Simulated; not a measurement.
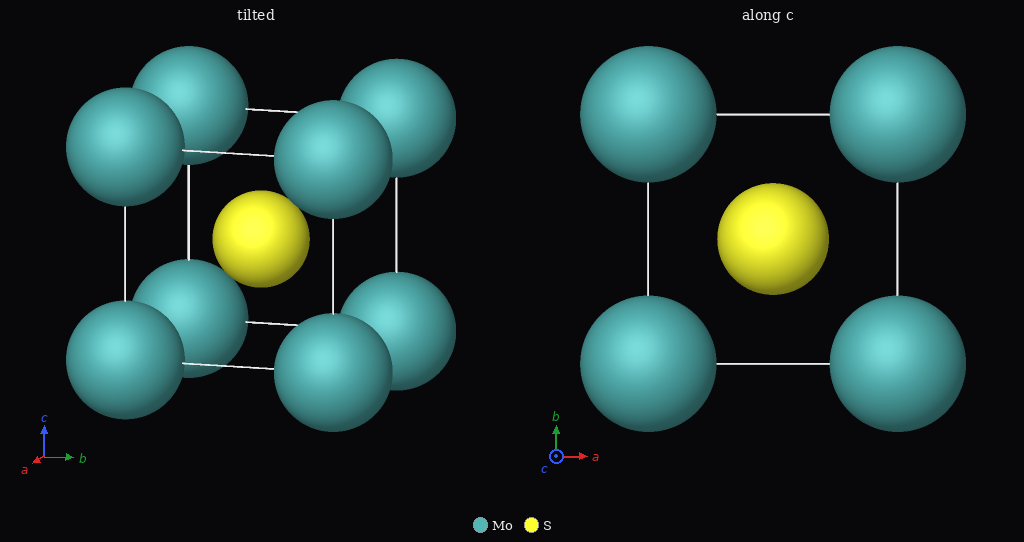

This spheres-only model is shown slightly off an axis and along the c axis. Atoms at the boundary of the conventional unit cell (the box) are drawn once for each face, edge or corner they touch.

MoS, space group Pm-3m (No. 221), a = 2.97 Å, b = 2.97 Å, c = 2.97 Å, α = 90.00°, β = 90.00°, γ = 90.00°.

Calculation details: DFT PBEsol, scalar-relativistic, plane waves, PAW; a kinetic-energy cutoff of 420 eV, the zone sampled with 10×10×10 points, Gaussian smearing of 0.05 eV, collinear spins.

Is it conducting or gapped at this level?

Answer. No gap: in this calculation bands cross the Fermi level.

Would the cell expand or shrink if it could?

Answer. The computed pressure is 0.0 GPa, close to zero.

Its origin is a structure type filled with these elements by a generator (whether the compound takes this form wasn't checked). Earlier steps of the study may have refined or changed the cell and positions. It went into a calculation with the program.

The run behind this (2 atoms in its input, 3 SCF iterations) took 4.4 s on 4 threads (processor not recorded). The program was a development build.
